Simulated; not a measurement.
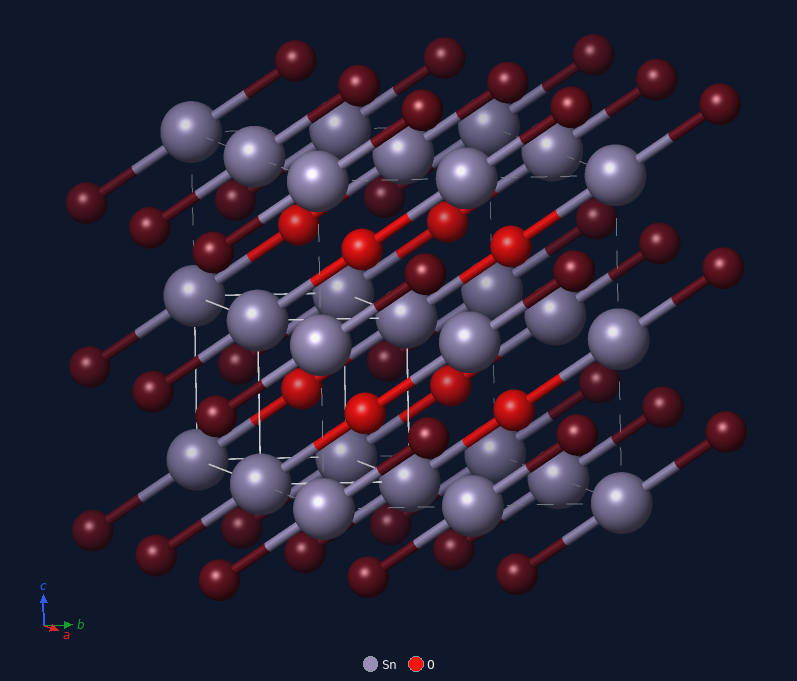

Drawn in the ball-and-stick manner and seen slightly off an axis. The solid frame is a single simulation cell within a 2×2×2 block. The first bonded neighbours in the surrounding cells are also shown, in fainter colours.

Here is the input:
```yaml
crystal:
  lattice:
    - [3.1009230011, -0.0772758843, -0.0772758843]
    - [-0.0772758843, 3.1009230011, -0.0772758843]
    - [-0.0772758843, -0.0772758843, 3.1009230011]
  atoms:
    - { symbol: Sn, position: [0.0, 0.0, 0.0] }
    - { symbol: O, position: [0.5, 0.5, 0.5] }
kpoints:
  mp_grid: { grid: [8, 8, 8] }
  band_path:
    path:
      - [0.0, 0.0, 0.0]
      - [0.0, 0.5, 0.0]
      - [0.5, 0.5, 0.0]
      - [0.5, 0.5, 0.5]
      - [0.0, 0.125, -0.5]
    npoints: 1
hamiltonian:
  xc: r2scan
scf:
  occupations: { method: fermi_dirac, width: 0.02 }
  n_extra_bands: 4
output:
  forces: true
  stress: true
  eigenvalues: true
```
Run as:
```sh
dft run input.yaml --threads 4 --pin off --max-ram 3686MiB --backend cpu --events-out ev --progress --plain --runs-dir out
```

Method used: DFT, r2SCAN, plane waves, PAW. It ran with a kinetic-energy cutoff of 500 eV, k-point mesh 8×8×8, Fermi-Dirac smearing of 0.02 eV, no spin polarisation.

**What does the calculation say: metal or gapped?**

No gap: in this calculation bands cross the Fermi level.

**How far is the cell from zero pressure?**

The computed pressure is 0.9 GPa (compressed: it would expand).

Provenance: a structure type filled with these elements by a generator (whether the compound takes this form wasn't checked). The cell was then strained or its atoms displaced on purpose. It went into a calculation with the program.

The r2SCAN single point behind this (2 atoms in its input) took 4.3 s (wall time) on 4 threads (processor not recorded). The program was a development build.
